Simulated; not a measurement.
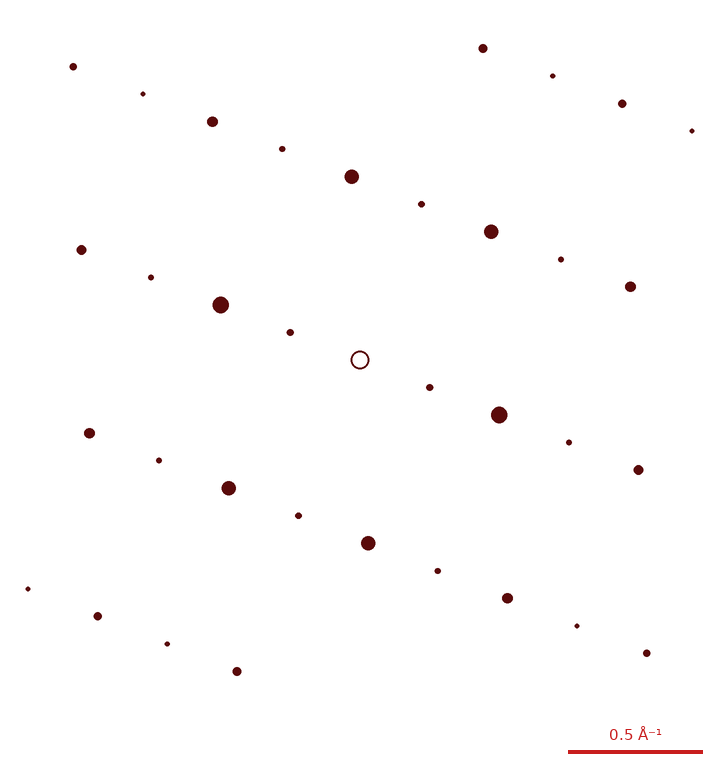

Computed electron diffraction pattern, 200 kV, single scattering only, B = 1 Å².

It belongs to BiTe, space group F-43m (No. 216), a = 7.12 Å. Structure: the input geometry of an electronic-structure calculation (not necessarily at equilibrium); the starting structure was generated, so it need not be a known form of this composition.

### Which low-index zone axis gives this pattern?

The spots form a rectangular net whose two shortest vectors correspond to d = 3.56 Å and 1.59 Å, 90.0° apart. They index as 0 0 2 and 2 -4 0 (weak), so the zone axis is [210] (or an equivalent direction of <210>).

The PBEsol single point behind this (2 atoms in its input) took 3.8 s (wall time) on 4 threads (processor not recorded). The program was a development build.
